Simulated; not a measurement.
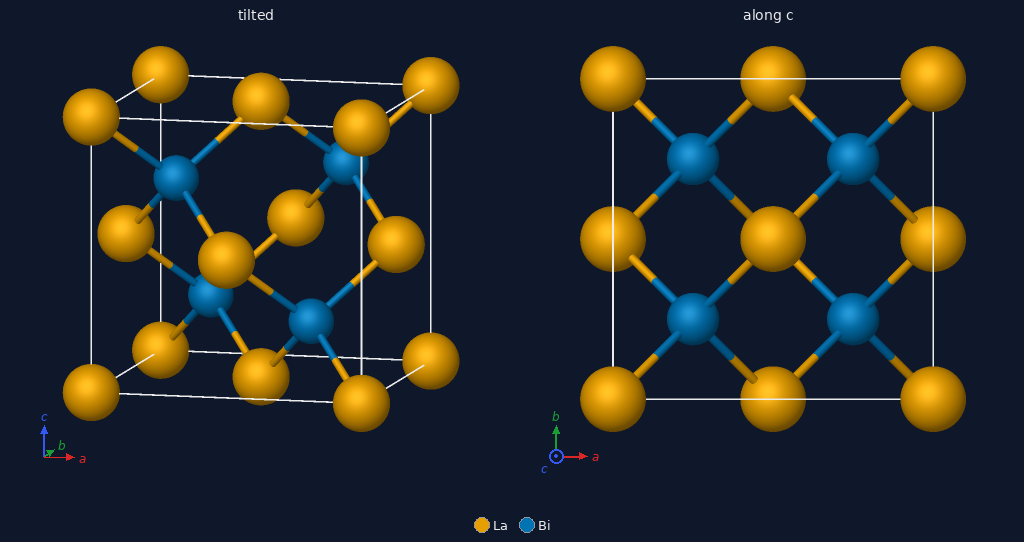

We look at a ball-and-stick model of the crystal slightly off an axis and along the c axis. The frame is the conventional unit cell; atoms at its boundary are shown with their periodic copies. Cell: a = 7.39 Å, b = 7.39 Å, c = 7.39 Å, α = 90.00°, β = 90.00°, γ = 90.00°.

Provenance: a structure type filled with these elements by a generator (whether the compound takes this form wasn't checked). Earlier steps of the study, as a rule a relaxation of our own, may have changed the cell and positions, so they can lie some per cent off the listed ones. It went into a calculation with the program.

Q: What is this?

A: The compound is LaBi. The structure has F-43m (No. 216) symmetry and a face-centred cubic lattice. The structure is of the kind named zinc blende (sphalerite type). The cell has 8 atoms, namely 4 La, 4 Bi. The La atoms are each bonded to four Bi in a tetrahedral arrangement at about 3.2 Å. The coordination shell of Bi holds four La in a tetrahedral arrangement at about 3.2 Å. The bonds build a three-dimensional framework.

Theory: DFT r2SCAN, scalar-relativistic, plane waves, PAW. Numerical settings: plane waves to 500 eV, k-points about 0.25 Å⁻¹ apart, Gaussian smearing of 0.05 eV, no spin polarisation.

Q: Classify it as metallic or gapped, with the value.

A: A semiconductor at this level, with a gap of 1.48 eV, direct.

Q: How charged are the atoms, by the Bader scheme?

A: La +1.57 e; Bi -1.57 e.

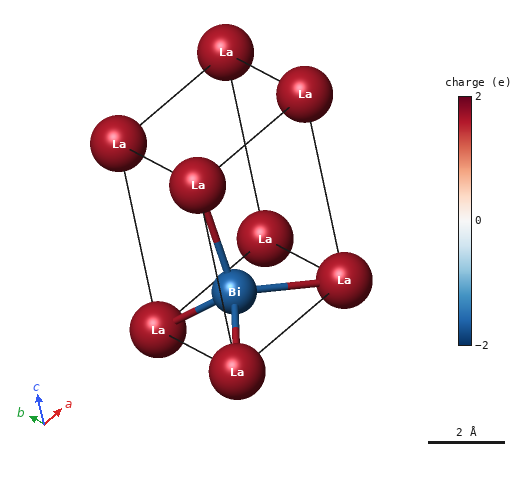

The atoms coloured by those charges. The run's cell of 2 atoms is drawn, so axes and origin can differ from the first picture.

Q: Can this geometry be taken as optimised?

A: Yes. All forces vanish to within 0.01 eV/Å. The pressure is 0.0 GPa, close to zero.

Timing: the r2SCAN single point behind this (2 atoms in its input) took 26 s of wall time on 2 threads of Arm Neoverse V1, with a peak memory of 0.59 GiB. The command was `dft run input.yaml --threads 2 --pin off --max-ram 2662MiB --backend cpu --events-out ev --progress --plain --runs-dir out`. The host was shared, so the time is rough. The program was a development build.
